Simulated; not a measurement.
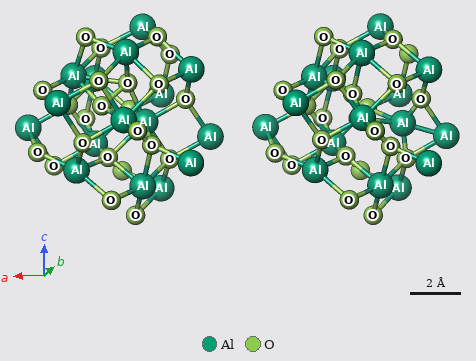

Two geometries of a defect cell of composition Al48O73, drawn at one scale. One is the start of a relaxation, the other its converged end. Style: ball-and-stick. Shown: the atoms within 4.2 Å of the atom that moves most (axes of the cell of the calculation (origin shifted)), from a free direction.

All numbers below come from an electronic-structure code, DFT, PBEsol, PAW, plane waves. Settings: plane-wave cutoff 420 eV; k-point mesh 1 × 1 × 1; mesh shifted by (0.25, 0.25, 0.25); no spin polarisation; atoms relaxed in a fixed cell; force threshold 0.03 eV/Å; at most 80 steps.

### Which one is relaxed?

The left one is the relaxed one. After 15 geometry steps the energy has fallen by 18.662 eV per cell of the calculation. Largest force component: 29 eV/Å at the start, 0.0084 eV/Å at the end. The largest move is that of an O atom, 1.11 Å roughly along [3 3 1]. By element the largest moves are O 1.11 Å, Al 0.91 Å. The lattice vectors keep their values. Some distances before and after: Al–O 2.802 → 1.867 Å, Al–Al 1.821 → 2.735 Å, O–O 1.696 → 2.456 Å, Al–O 2.659 → 2.049 Å. New near contacts form, among them: Al–O (2.42 → 1.96 Å), Al–O (2.43 → 1.87 Å), Al–O (2.66 → 2.05 Å), Al–O (2.80 → 1.87 Å). Bond angles that change, for instance: Al–O–O 118.8° → 56.6°, Al–O–O 158.2° → 97.7°, Al–O–O 106.0° → 56.5°. Cost: 20 s on 1 × NVIDIA GB200 with 8 threads of Arm Neoverse-V2, peak memory 1.9 GiB.
